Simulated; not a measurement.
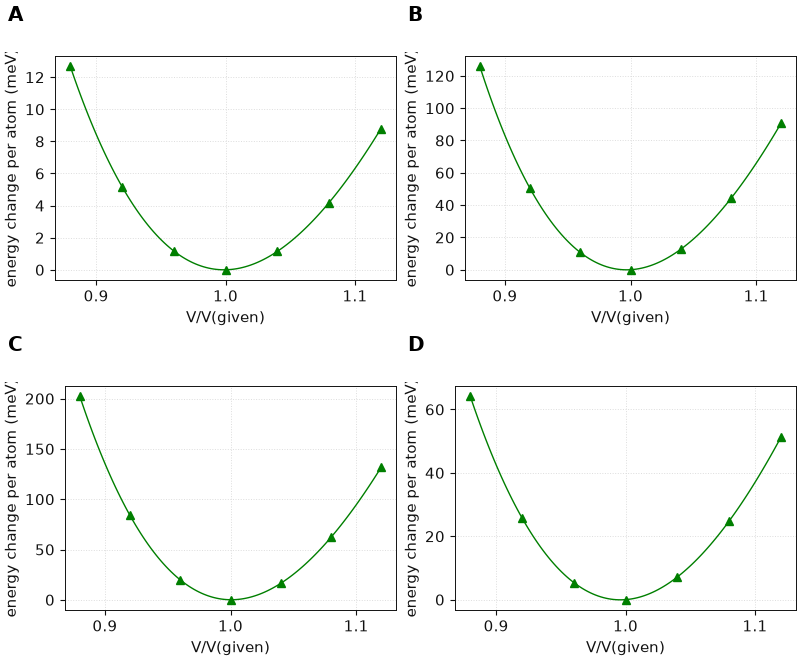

Each panel shows the energy change per atom against V/V(given) for one of these solids: K, P6/mmm (No. 191), 76.6 Å³/atom; Mn, Pm-3m (No. 221), 12.4 Å³/atom; Mo, Fm-3m (No. 225), 16.7 Å³/atom; Sc, P6/mmm (No. 191), 24.9 Å³/atom.

Computed with an electronic-structure code: plane-wave DFT, scalar-relativistic PAW made under PBE with cores redone for the functional, no dispersion; the given relaxed cell is scaled uniformly, energy at zero smearing counts from the unscaled cell, pressure at the given Fermi-Dirac smearing is positive in compression. Level: BLYP, no spin polarisation.

Question: Match the panels to the solids.

Answer: A is K (energy change per atom from 0.00 meV to 12.68 meV, V0 76.5 Å³/atom, B0 3.03 GPa); B is Mn (energy change per atom from 0 meV to 126 meV, V0 12.37 Å³/atom, B0 190 GPa); C is Mo (energy change per atom from 0 meV to 202 meV, V0 16.68 Å³/atom, B0 215 GPa); D is Sc (energy change per atom from 0.00 meV to 64.17 meV, V0 24.79 Å³/atom, B0 51 GPa).

For Mn, limits of the calculation: held non-magnetic: a magnetic state may lie lower.

Timing: 28 timed runs behind this (BLYP equation of state) took 0.61 to 5.2 s of wall time each (median 1.8 s), on 2 threads of various Arm Neoverse and Intel Xeon processors (where recorded). Some hosts were shared with other jobs. The program was a development build.
